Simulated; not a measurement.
Ir (P6_3/mmc, No. 194): the geometry relaxed with DFT, r2SCAN, plane waves (500 eV) with PAW, scalar-relativistic; the starting structure was generated, so it need not be a known form of this composition.

```
Ir
1.0
     2.72909    0.00000    0.00000
    -1.36455    2.36346    0.00000
     0.00000    0.00000    4.42764
Ir
2
Cartesian
  0.0000 1.5756 1.1069
  1.3645 0.7878 3.3207
```

### What will an integrated-DPC-like image along [210] show? Simulated as the projected potential of neutral atoms (B = 0.5 Å²) blurred by a 0.62 Å probe, the thin-sample limit of integrated differential phase contrast. Shot noise was added.

The columns repeat on a rectangular net of 1.36 × 2.21 Å (plane group p2mm). All columns are alike (Ir). The shortest distance between visible columns is 1.36 Å in projection. Along the beam the structure repeats every 4.73 Å (by the cell; the image doesn't show it).

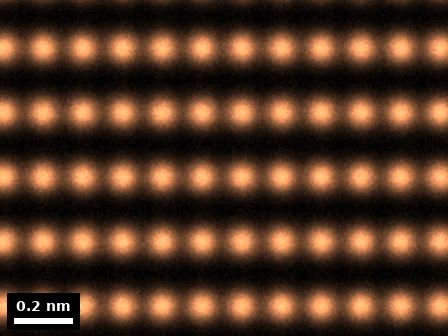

The simulated image.

Run time: the r2SCAN relaxation behind this (2 atoms in its input) took 49 s of wall time on one thread of Intel Xeon Platinum 8259CL (Skylake/Cascade Lake). The host was shared, so the time is rough. The program was a development build.
